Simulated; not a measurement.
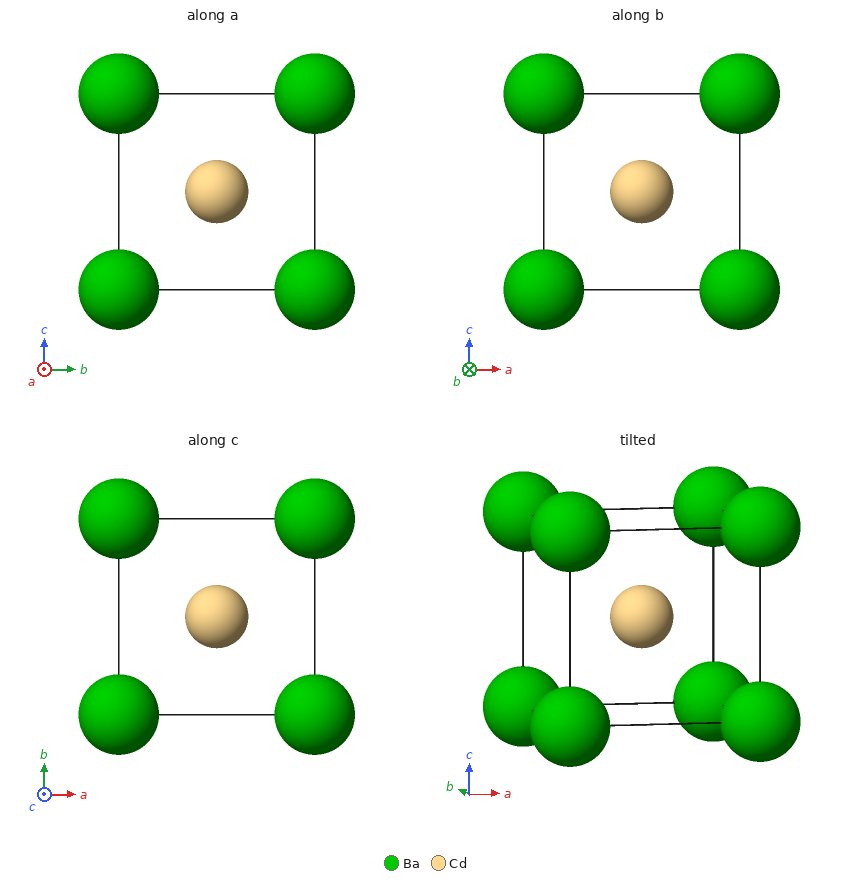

Figure: spheres-only view along the a axis, along the b axis, along the c axis and slightly off an axis. The frame is the conventional unit cell; atoms at its boundary are shown with their periodic copies.

Lattice parameters: a = 4.1174 Å, b = 4.1174 Å, c = 4.1174 Å, α = 90.000°, β = 90.000°, γ = 90.000°.

Q: Set out the cell and atoms as a CIF in P1 with every atom of the cell.

A:
```cif
data_structure
_symmetry_space_group_name_H-M 'P 1'
_symmetry_Int_Tables_number 1
_cell_length_a 4.1174
_cell_length_b 4.1174
_cell_length_c 4.1174
_cell_angle_alpha 90.000
_cell_angle_beta 90.000
_cell_angle_gamma 90.000
_cell_volume 69.80
loop_
_atom_site_label
_atom_site_type_symbol
_atom_site_fract_x
_atom_site_fract_y
_atom_site_fract_z
_atom_site_occupancy
Ba1 Ba 0.0000 0.0000 0.0000 1
Cd1 Cd 0.5000 0.5000 0.5000 1
```

It derives from a structure type filled with these elements by a generator (whether the compound takes this form wasn't checked). The cell was then strained or its atoms displaced on purpose. A calculation with the program used it as input.

Run time: the PBEsol single point behind this (2 atoms in its input) took 1.7 s on 4 threads (processor not recorded). Command: `dft run input.yaml --threads 4 --pin off --max-ram 4096MiB --backend cpu --events-out ev --progress --plain --runs-dir out`. The program was a development build.
